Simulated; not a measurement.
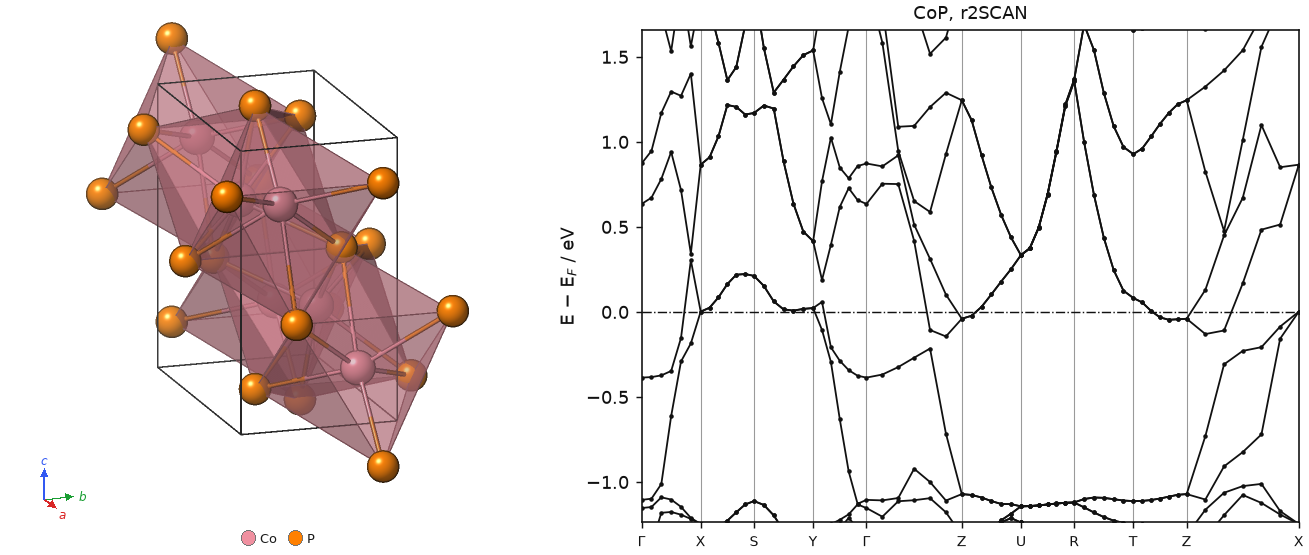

Band structure, beside the structure. Energies are counted from the Fermi level. The path runs straight from each named point to the next. The path has few k points, so lines between them are rough.

System: CoP, space group Pna2_1, 8 atoms in the cell, a structure borrowed from another compound.

DFT with r2SCAN, PAW plane waves, no spin polarisation, 7×6×10 k mesh, 500 eV cutoff, Fermi-Dirac smearing of 0.1 eV.

> Does this material conduct, going by its bands?

A metal: bands cross the Fermi level along this path.

> Which levels at U lie nearest to the Fermi level?

At U the nearest levels lie 1.14 eV below and 0.33 eV above the Fermi level.

The run has no spin polarisation, so a magnetic state may lie lower. The structure was built from a prototype or by substitution, so it need not be a known phase. The atoms aren't at rest in this cell (largest force 0.3 eV/Å), so the relaxed material can differ. The cell is at −16 GPa in this functional.

Time and hardware: the run behind this (8 atoms in its input) needed 5.1 min on one thread (processor not recorded). The program was a development build.
